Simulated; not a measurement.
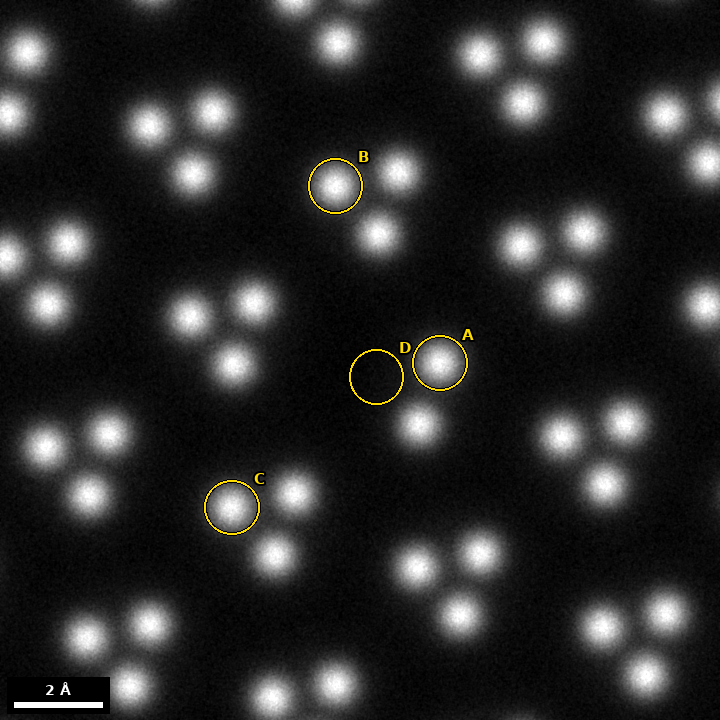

Z-contrast image of S (P3_121, No. 152) along [001]. The image is simulated as a sum over atoms of Z^1.6, blurred by a 0.69 Å probe (no channelling). The probe carries 25 % of its weight in a tail 2.5 times as wide. The display is stretched by a gamma of 0.8; percentages refer to the linear signal. Shot noise was added.

The sample is 1 repeat (4.4 Å) thick. One point defect was put into the perfect crystal, without relaxing the atoms around it. Brightness is counted from the darkest point of the image. Host structure: coordinates from a relaxation with DFT PBEsol, scalar-relativistic, plane waves, PAW; the starting structure was generated, so it need not be a known form of this composition.

**Which ringed column holds the defect, and does it scatter more or less than its equals?**

D; it scatters less. The column holds 1 atom (S) through the sample, and one S atom is missing, so its peak vanishes.

Time and hardware: a run of the PBEsol cell relaxation behind this (3 atoms in its input) needed 31 s on one thread (processor not recorded). The program was a development build.
